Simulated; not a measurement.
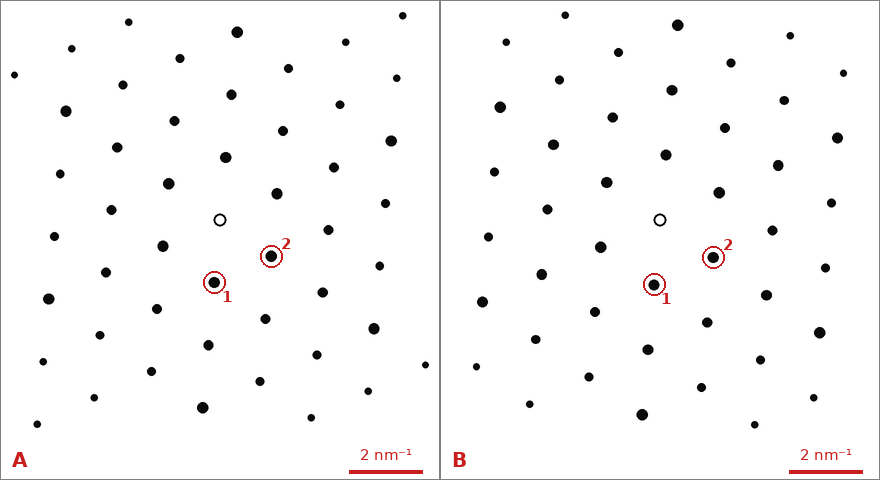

Kinematic electron diffraction patterns (120 kV, B = 0.5 Å², same scale) along [001] of the run's own cell, for the start and the end of one relaxation of PbCl4 with DFT PBE, scalar-relativistic, plane waves, PAW. k mesh 6×6×6. The start is a generated model structure, and the relaxation ends in the nearest stationary point of its symmetry, not necessarily the ground state. Spot 1 is -1 1 0 and spot 2 is -1 0 0 in both.

Start structure:

```yaml
crystal:
  lattice:
    - [-3.91972, 3.91972, 3.91972]
    - [3.91972, -3.91972, 3.91972]
    - [3.91972, 3.91972, -3.91972]
  atoms:
    - { symbol: Pb, position: [0.00000, 0.00000, 0.00000] }
    - { symbol: Cl, position: [0.35658, 0.35658, 0.35658] }
    - { symbol: Cl, position: [0.64342, 0.00000, 0.00000] }
    - { symbol: Cl, position: [0.00000, 0.00000, 0.64342] }
    - { symbol: Cl, position: [0.00000, 0.64342, 0.00000] }
```

Which pattern belongs to the start structure, and which to the relaxed one?

Answer. B is the start: its cell gives d(1) = 5.543 Å, d(2) = 5.543 Å and an angle of 60.0°. A is the relaxed structure, with d(1) = 5.747 Å (+3.7 %), d(2) = 5.747 Å (+3.7 %) and 60.0°.

Summarise the relaxation behind the change.

Answer. The volume changed by +11.4 % to 53.68 Å³ an atom; with the mean shift removed, the atoms moved by up to 0.09 Å relative to the cell; the space group stayed I-43m (No. 217); the free energy fell by 1.4 meV an atom. Relaxed cell: a = 7.038 Å, b = 7.038 Å, c = 7.038 Å, α = 109.47°, β = 109.47°, γ = 109.47°.

The PBE cell relaxation behind this (5 atoms in its input) needed 32 s of wall time on one thread of Intel Xeon 6975P-C (Granite Rapids), with a peak memory of 0.5 GiB. Command: `dft run input.yaml --threads 1 --pin off --max-ram 2560MiB --backend cpu --events-out ev --progress --plain --runs-dir out`. The host was shared, and the program was a development build.
